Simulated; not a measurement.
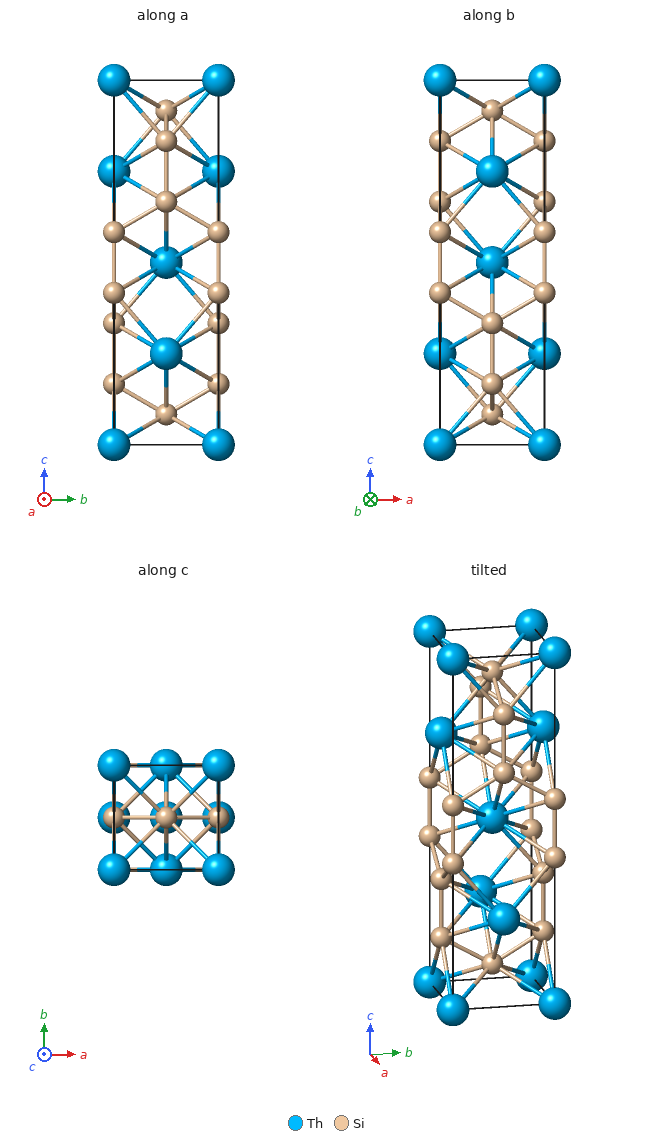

We look at a ball-and-stick model of the crystal along the a axis, along the b axis, along the c axis and slightly off an axis. The conventional unit cell is drawn as a box.

Lattice parameters: a = 4.1043 Å, b = 4.1043 Å, c = 14.3198 Å, α = 90.000°, β = 90.000°, γ = 90.000°.

Convert the drawing into a CIF in P1 with every atom of the cell.

```cif
data_structure
_symmetry_space_group_name_H-M 'P 1'
_symmetry_Int_Tables_number 1
_cell_length_a 4.1043
_cell_length_b 4.1043
_cell_length_c 14.3198
_cell_angle_alpha 90.000
_cell_angle_beta 90.000
_cell_angle_gamma 90.000
_cell_volume 241.22
loop_
_atom_site_label
_atom_site_type_symbol
_atom_site_fract_x
_atom_site_fract_y
_atom_site_fract_z
_atom_site_occupancy
Th1 Th 0.0000 0.0000 0.0000 1
Th2 Th 0.0000 0.5000 0.2500 1
Si1 Si 0.0000 0.0000 0.4167 1
Si2 Si 0.5000 0.0000 0.1667 1
Si3 Si 0.5000 0.0000 0.3333 1
Si4 Si 0.5000 0.5000 0.0833 1
Th3 Th 0.5000 0.5000 0.5000 1
Th4 Th 0.5000 0.0000 0.7500 1
Si5 Si 0.5000 0.5000 0.9167 1
Si6 Si 0.0000 0.5000 0.6667 1
Si7 Si 0.0000 0.5000 0.8333 1
Si8 Si 0.0000 0.0000 0.5833 1
```

The structure was taken from a structure type known for this compound. It was relaxed with DFT PBEsol, scalar-relativistic, plane waves, PAW under a constraint or pressure on the cell, so some stress remains.

Time and hardware: a run of the PBEsol fixed-volume relaxation behind this (6 atoms in its input) needed 3.7 s (wall time) on 4 threads of Intel Xeon Platinum 8559C (Emerald Rapids), with a peak memory of 0.56 GiB. Command: `dft run input.yaml --threads 4 --pin off --max-ram 8192MiB --backend cpu --events-out ev --progress --plain --runs-dir out`. The host was shared with other jobs. The program was a development build.
